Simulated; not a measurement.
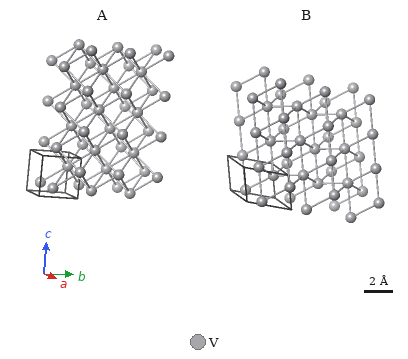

Two geometries of crystalline V (built on the Bi_12 type) (coarse preliminary run), drawn at one scale. One is the start of a relaxation, the other its converged end. The picture is a ball-and-stick view of the cell of the calculation, repeated 2 × 3 × 4 with one cell outlined, seen slightly off an axis.

These are results of an electronic-structure code, DFT PBE, scalar-relativistic, plane waves, PAW, not measurements. Settings: plane-wave cutoff 420 eV; k-point mesh 6 × 6 × 8; occupations gaussian; smearing width 0.1 eV; no spin polarisation; cell and atoms relaxed; force threshold 0.04 eV/Å; at most 70 steps.

Which of the two is the end point?

Answer. Structure A is the relaxed one. Case: Bi type (C2/m, No. 12). After 13 accepted moves (15 points after the start) the energy has fallen by 0.933 eV per cell of the calculation. The largest force component goes from 0.73 to under 0.0001 eV/Å. The pressure goes from −0.20 to 0.03 GPa. The SCF was repeated twice at an unchanged geometry on a basis and grid sized afresh for the cell, which shifted the energy by 55.3 meV per cell of the calculation at most. The largest moves relative to the cell, 0.30 Å, are those of V atoms. The drawn cell changes as follows: a = b 3.456 → 3.006 Å (−13.0 %), c 2.521 → 2.980 Å (+18.2 %), α 104.9° → 90.8°, β 104.9° → 90.8°, γ 85.0° → 92.3°; the volume changes by −4.3 %. Among the contacts that change: V–V 3.591 → 2.584 Å, V–V 2.521 → 2.980 Å, V–V 3.456 → 3.006 Å, V–V 2.933 → 2.631 Å. New near contacts form: V–V (3.59 → 2.58 Å). Bond angles that change, for instance: V–V–V 144.6° → 111.0°, V–V–V 156.1° → 180.0°, V–V–V 90.6° → 71.1°. The space group, which depends on the tolerance, stays C2/m (No. 12). The run took of the order of 17 core-seconds on a shared host.
